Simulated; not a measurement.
System: AlNi.

Method: a formula put on the sites of a structure type, uncorrected energy per atom over the elements' standard states (H N O F Cl as gases), plane-wave PAW DFT, cell and atoms relaxed at 0 K and 0 GPa, spin start parallel or as listed, metals to 4 meV/atom. Level: PBE, no spin polarisation.

```tsv
setting	value
wave cutoff	420 eV
```

The names give the starting types; a cell can relax into another structure.

Describe the result: the formation energy of each starting structure type. The cases: zinc blende type; CoSn type; FeO type.

The lowest is FeO type, at −0.412 eV/atom; the next, CoSn type, is 0.426 eV/atom higher. In rising order: FeO type (−0.412), CoSn type (0.014), zinc blende type (0.483), in eV/atom. The volume per atom, in Å³, is 19.23 for zinc blende type, 15.07 for CoSn type and 12.60 for FeO type. The final space group number is 216 for zinc blende type, 191 for CoSn type and 166 for FeO type.

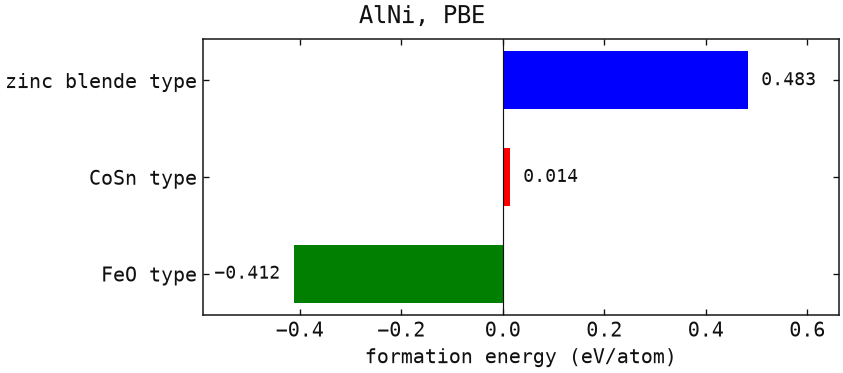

Limits of the calculation: no spin polarisation, a magnetic state may lie lower.

Timing: 3 timed runs behind this (PBE cell relaxation; inputs of 2 to 6 atoms) took 96 s to 4 min of wall time each, on one thread (processor not recorded). Launch command: `dft run input.yaml --threads 1 --pin off --max-ram 2560MiB --backend cpu --events-out ev --progress --plain --runs-dir out`. The program was a development build.
